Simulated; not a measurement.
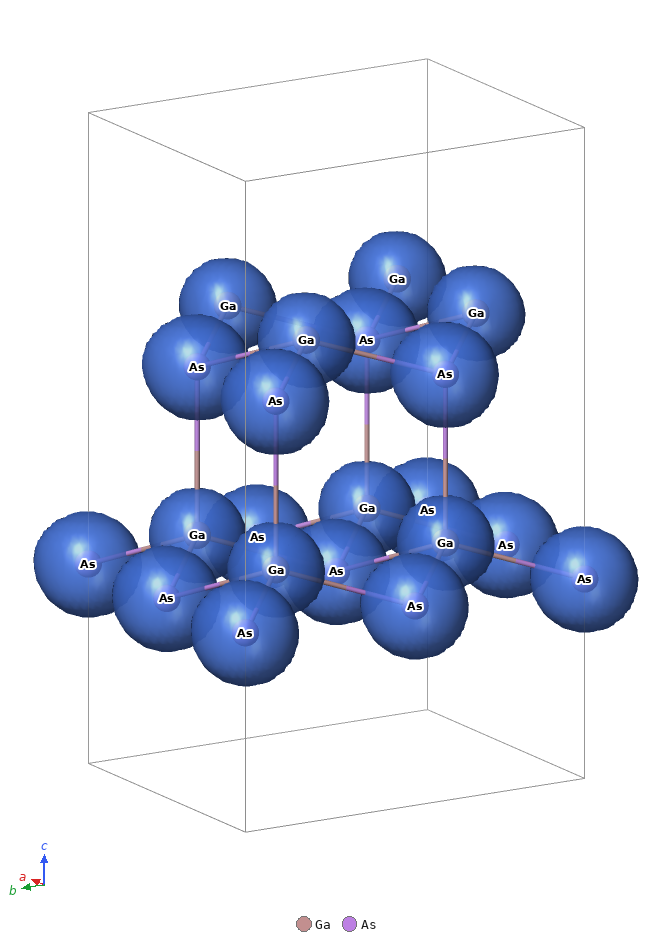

GaAs. Isosurface of the valence charge density (pseudo) at 0.8 e/Å³ (blue), seen at an oblique angle. Sticks mark near contacts.

A structure generated by program, which may or may not match a known phase.

Level of theory: DFT PBE+D3(BJ), scalar-relativistic, plane waves, PAW.

The density is the valence pseudo-density of a PAW calculation; it isn't the true density close to the nuclei.

```
Ga As
1.0
     4.02867    0.00000    0.00000
    -2.01434    3.48893    0.00000
     0.00000    0.00000   31.36000
Ga As
2 2
Direct
  0.33333 0.66667 0.24418
  0.66667 0.33333 0.35118
  0.00000 0.00000 0.22229
  0.33333 0.66667 0.33031
```

Q: What does this surface tell about the bonding?

A: At this value the density breaks into separate islands; it holds about 75 % of the electrons treated as valence (semicore included). It bridges none of the near contacts. It is pinched off along the sampled Ga–As (2.42 Å) and Ga–As (2.70 Å) contacts. On the grid the lowest density along these lines, outside the cores, is 0.5 e/Å³ (Ga–As, 2.42 Å) and 0.25 e/Å³ (Ga–As, 2.70 Å).

Q: Does the calculation make it a metal, or give it a gap?

A: It is gapped, with a Kohn–Sham gap of 0.39 eV at the computed k-points (the band edges may lie off the mesh, which would make the gap smaller).

The PBE+D3(BJ) single point behind this (4 atoms in its input) needed 5.3 min (wall time) on one thread of Intel Xeon at 2.5 GHz (Skylake/Cascade Lake), with a peak memory of 0.83 GiB. Command: `dft run input.yaml --threads 1 --pin off --max-ram 2560MiB --backend cpu --events-out ev --progress --plain --runs-dir out`. The host was shared with other jobs. The program was a development build.
